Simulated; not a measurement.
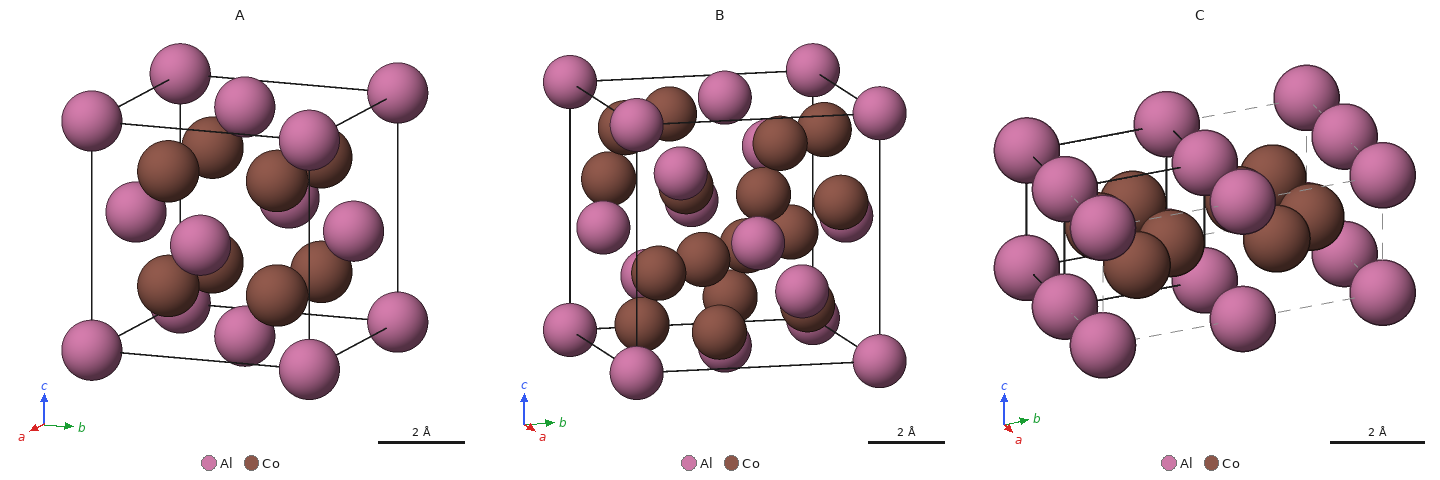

Three structures of AlCo2, each relaxed to rest (conventional cells in solid outline, small ones repeated, each panel with its own scale). Method: DFT PBE, scalar-relativistic, plane waves, PAW, with collinear spins.

**Name the structure in each panel.**

A: fluorite (CaF₂ type), Fm-3m; B: cubic Laves phase (C15, MgCu₂ type), Fd-3m; C: AlB₂ type, P6/mmm.

**Rank them by energy, lowest first.**

C, then B (+11 meV/atom) and A (+480 meV/atom), energies at zero smearing.

**Collect the results in a table.**

| panel | structure | E − E(lowest) (meV/atom) | volume (Å³/atom) | gap (eV) |
| --- | --- | --- | --- | --- |
| C | P6/mmm | 0 | 11.9 | metal |
| B | Fd-3m | 11 | 12.2 | metal |
| A | Fm-3m | 480 | 13.7 | metal |

Some of these may be structure types tried for this composition rather than known phases, and the most stable form need not be among them. Gaps are taken on the k-mesh, the band path or extra points of each run.

Time and hardware: 3 timed runs behind this (inputs of 3 to 6 atoms) took 48 s to 1.7 min of wall time each, on one thread of Arm Neoverse V2. The hosts were shared, so the times are rough. The program was a development build.
